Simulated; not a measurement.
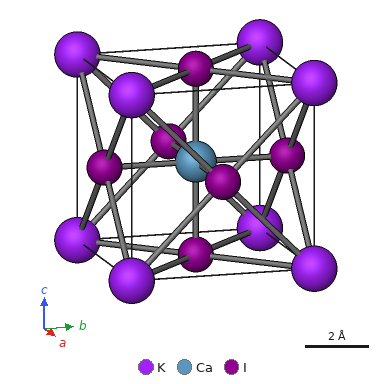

This ball-and-stick model is shown slightly off an axis. The box is the conventional unit cell; atoms on or close to its faces, edges and corners are drawn wherever they repeat.

KCaI3, cubic perovskite, space group Pm-3m (No. 221), a = 6.141 Å, b = 6.141 Å, c = 6.141 Å, α = 90.00°, β = 90.00°, γ = 90.00°. Its origin is a structure type filled with these elements by a generator (whether the compound takes this form wasn't checked). Earlier steps of the study may have refined or changed the cell and positions. It was run through an electronic-structure code as a DFT input.

This one geometry was computed with an electronic-structure code (DFT, plane waves, PAW) at three levels of theory: HSE06, r2SCAN and PBE. It was relaxed beforehand with r2SCAN.

Question: How does the band gap change with the level of theory?

Answer: PBE: a gap of 3.27 eV, indirect; r2SCAN: a gap of 3.90 eV, indirect; HSE06: a gap of 4.20 eV, indirect.

Question: Collect the results in a table.

Answer:
| level | cutoff (eV) | k-mesh of the run's cell | gap (eV) | pressure (GPa) |
| --- | --- | --- | --- | --- |
| HSE06 | 420 | 2×2×2 | 4.20 | 0.3 |
| r2SCAN | 500 | 4×4×4 | 3.90 | 0.0 |
| PBE | 420 | 4×4×4 | 3.27 | 0.3 |

Gaps are taken on the k-mesh, the band path or extra points of each run.

Wall time of the runs with 5 atoms in the input: PBE single point, 3 s; r2SCAN single point, 6.2 s; HSE06 single point, 33 s. They ran on 2 threads of Intel Xeon Platinum 8488C (Sapphire Rapids). This isn't a like-for-like benchmark. The hosts were shared, so the times are rough. The program was a development build.
